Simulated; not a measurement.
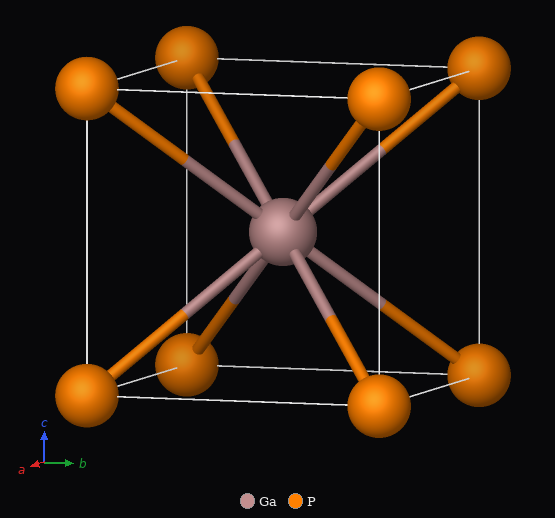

We look at a ball-and-stick model of the crystal slightly off an axis. Thin lines show the conventional unit cell, with boundary atoms drawn in all their periodic places. Cell: a = 3.22 Å, b = 3.22 Å, c = 3.22 Å, α = 90.00°, β = 90.00°, γ = 90.00°.

It derives from a random cell made by a generator, so it need not be a real form of the compound. Earlier steps of the study may have refined or changed the cell and positions. The program was used for an electronic-structure calculation on it.

What structure is drawn here?

Answer. The stoichiometry is GaP. Space group Pm-3m (No. 221), lattice primitive cubic. The arrangement is known as caesium chloride (CsCl, B2) type. Cell content 1 Ga, 1 P; Z = 1. About every Ga there are eight P in a cubic arrangement at about 2.8 Å. About every P there are eight Ga in a cubic arrangement at about 2.8 Å. The bonds build a three-dimensional framework.

All computed values are from DFT PBE, scalar-relativistic, plane waves, PAW. Settings: plane waves to 420 eV, an 18×18×18 grid in reciprocal space, Gaussian smearing of 0.1 eV, no spin polarisation.

Does it come out as a metal, or with a gap?

Answer. A metal: bands cross the Fermi level.

What are the atomic charges by Bader's partition?

Answer. Ga +0.58 e; P -0.58 e.

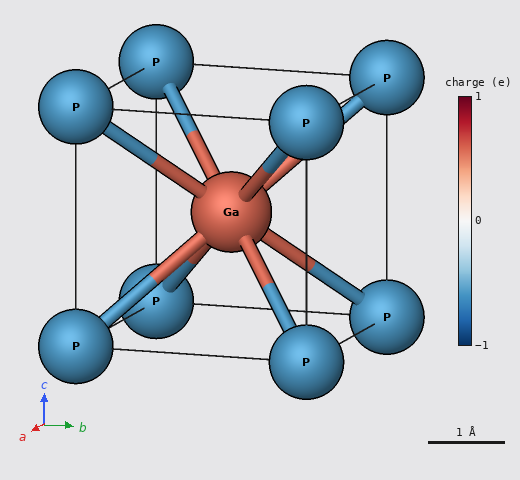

The atoms coloured by those charges. The run's cell of 2 atoms is drawn.

Can this geometry be taken as optimised?

Answer. Yes. All forces vanish to within 0.01 eV/Å. The pressure is 0.0 GPa, close to zero.

Time and hardware: the PBE single point behind this (2 atoms in its input) took 83 s of wall time on one thread of AMD EPYC (Zen 3), with a peak memory of 0.41 GiB. Launch command: `dft run input.yaml --threads 1 --pin off --max-ram 2560MiB --backend cpu --events-out ev --progress --plain --runs-dir out`. The host was shared, and the program was a development build.
